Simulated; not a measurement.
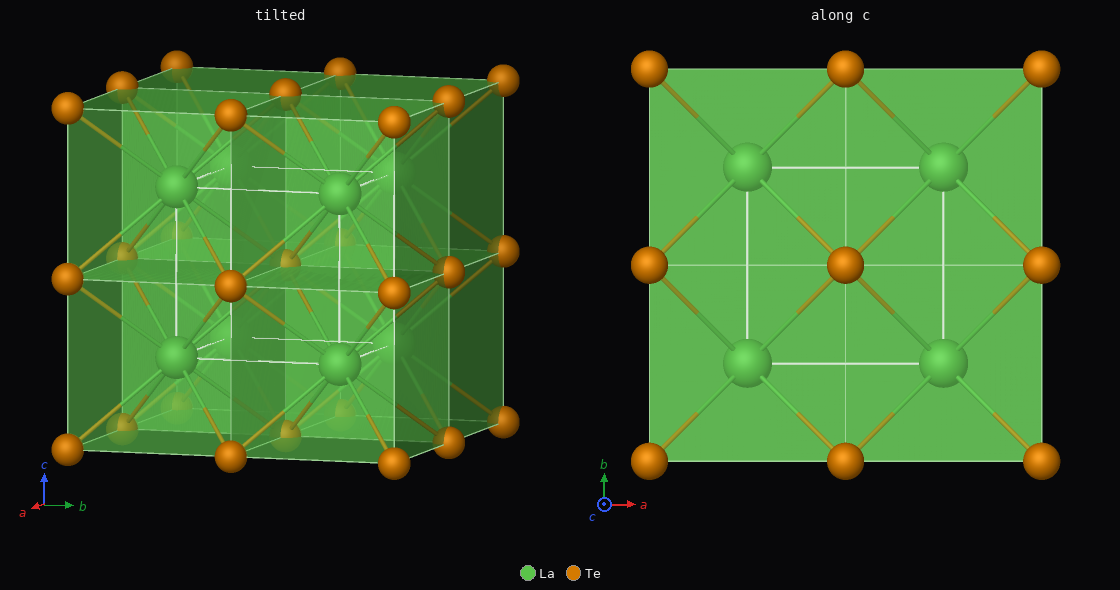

A polyhedral rendering, viewed slightly off an axis and along the c axis. The wireframe shows the conventional unit cell. Some atoms of the next cells are drawn as well.

LaTe, caesium chloride (CsCl, B2) type, space group Pm-3m (No. 221), a = 3.938 Å, b = 3.938 Å, c = 3.938 Å, α = 90.00°, β = 90.00°, γ = 90.00°. The cell started as a structure type filled with these elements by a generator (whether the compound takes this form wasn't checked). Earlier steps of the study may have refined or changed the cell and positions. The program was used for an electronic-structure calculation on it.

This one geometry was computed with an electronic-structure code (DFT, plane waves, PAW) at five levels of theory: r2SCAN, PBE, PBE with spin-orbit coupling, PBEsol and LDA.

Q: Which level gives the highest pressure at this volume, and what does that say about its equilibrium volume?

A: Highest: r2SCAN (0.3 GPa), PBE (-0.1 GPa) and PBE with spin-orbit coupling (0.0 GPa), which points to the largest equilibrium volume. Lowest, with the smallest volume: LDA (-4.5 GPa). Levels within 0.5 GPa of each other can't be told apart.

Q: How does the band gap change with the level of theory?

A: All levels give a metal.

Q: Collect the results in a table.

A:
| level | cutoff (eV) | k-mesh of the run's cell | gap (eV) | pressure (GPa) |
| --- | --- | --- | --- | --- |
| r2SCAN | 500 | 10×10×10 | metal | 0.3 |
| PBE | 420 | 10×10×10 | metal | -0.1 |
| PBE with spin-orbit coupling | 420 | 10×10×10 | metal | 0.0 |
| PBEsol | 420 | 10×10×10 | metal | -3.0 |
| LDA | 420 | 10×10×10 | metal | -4.5 |

Gaps are taken on the k-mesh, the band path or extra points of each run.

Wall times with 2 atoms in the input: LDA single point, 2.2 s; PBEsol single point, 2.2 s; r2SCAN single point, 5.4 s; PBE single point, 9.5 s; PBE single point with spin-orbit coupling, 19 s. They ran on 2 threads of Arm Neoverse V2. Launch command: `dft run input.yaml --threads 2 --pin off --max-ram 2662MiB --backend cpu --events-out ev --progress --plain --runs-dir out`. The times give a sense of scale, and aren't a controlled comparison. The hosts were shared, and the program was a development build.
